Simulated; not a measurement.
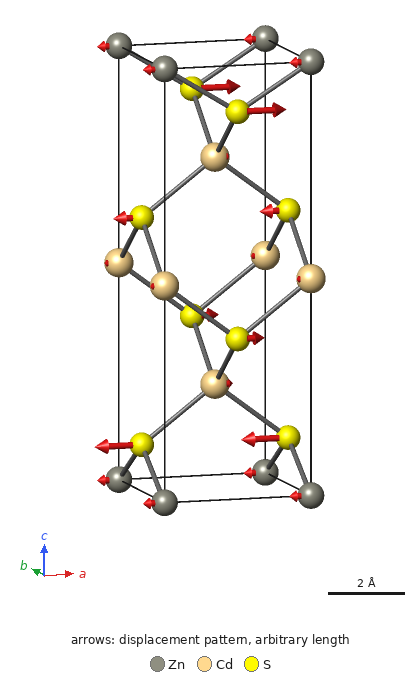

Normal modes of solid ZnCd₃S₄ (a generated structure), space group P-4m2 (No. 115), at the zone centre. The optical levels lie at 48 (×2), 49 (×2), 70 (×2), 102, 111, 159, 222 (×2), 230, 243 (×4), 264 (×2), 281, 288 (×2) cm⁻¹. One mode is drawn. The red arrows give the relative displacements of the atoms. A ball-and-stick model of the cell of the calculation, seen slightly off an axis.

Level of theory: DFT PBE, scalar-relativistic, plane waves, PAW. Set-up: plane-wave cutoff 420 eV; k-point mesh 8 × 8 × 4; occupations fixed; no spin polarisation.

Frequencies are those without the non-analytic (LO–TO) term.

Which of these frequencies is the drawn mode's?

The level at 264 cm⁻¹. This is the E mode (doubly degenerate; one member of the set is drawn), optical level 10 of 12, counted from below, infrared- and Raman-active by symmetry. All motion is along a; it stretches the shortest S–Zn bonds (2.40 Å); the kinetic energy is shared as S 88 %, Zn 7 %, Cd 5 %. Its infrared intensity is 0.14 (D/Å)²/amu for the set.

Timing: a run of the PBE phonon calculation behind this took 32 min of wall time on 4 threads of Arm Neoverse V2, with a peak memory of 5.4 GiB. The command was `dft run input.yaml --threads 4 --pin off --max-ram 8192MiB --backend cpu --events-out ev --progress --plain --runs-dir out`. The host was shared, so the time is rough. The program was a development build.
